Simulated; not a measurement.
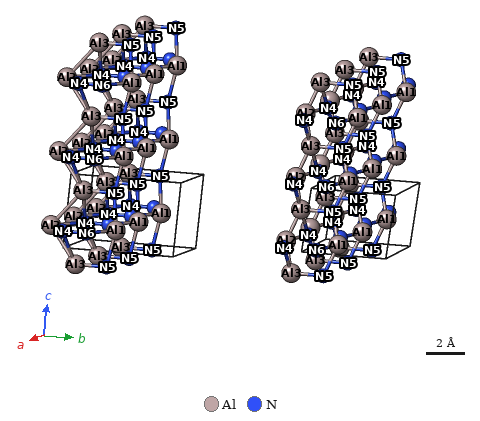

Two geometries of crystalline AlN (a generated structure, set up in P2) (coarse preliminary run), drawn at one scale. One is the start of a relaxation, the other its converged end. Style: ball-and-stick. Shown: the cell of the calculation, repeated 3 × 1 × 3 with one cell outlined, slightly off an axis.

Theory: DFT PBE, scalar-relativistic, plane waves, PAW. Settings: plane-wave cutoff 420 eV; k-point mesh 6 × 4 × 6; occupations gaussian; smearing width 0.1 eV; no spin polarisation; cell and atoms relaxed; force threshold 0.04 eV/Å; at most 70 steps.

Which one is relaxed?

The left one is the relaxed one. Over 12 accepted moves (16 points after the start) the energy falls by 2025 meV per atom. The largest force component goes from 11 to 0.023 eV/Å. The pressure goes from 94.09 to 0.01 GPa. The line search rejected the trial steps at points 6, 9 of the run, counted from 0. The SCF was repeated twice at an unchanged geometry on a basis and grid sized afresh for the cell, which shifted the energy by 100 meV per atom at most. Al3 moves most relative to the cell: 0.72 Å along +b. Largest moves by element: Al 0.72 Å, N 0.67 Å. Cell: a 3.522 → 3.305 Å (−6.2 %), b 4.887 → 6.379 Å (+30.5 %), c 3.522 → 4.016 Å (+14.0 %), β 113.8° → 103.6°. Volume +48.4 %. Among the contacts that change: Al1–Al2 1.870 → 2.622 Å, Al2–Al3 1.852 → 2.595 Å, N4–N6 1.870 → 1.376 Å, N5–N6 1.923 → 2.404 Å. New near contacts form: N4–N6 (1.87 → 1.38 Å). Among the angles between lasting bonds that change: Al2–Al3–Al2 143.9° → 101.4°, N4–Al2–N4 143.9° → 103.0°, Al2–N4–Al2 143.9° → 103.0°. The space group stays P2 (No. 3). The run took 2.6 min on 1 thread of Arm Neoverse V1 (shared host), peak memory 0.39 GiB.
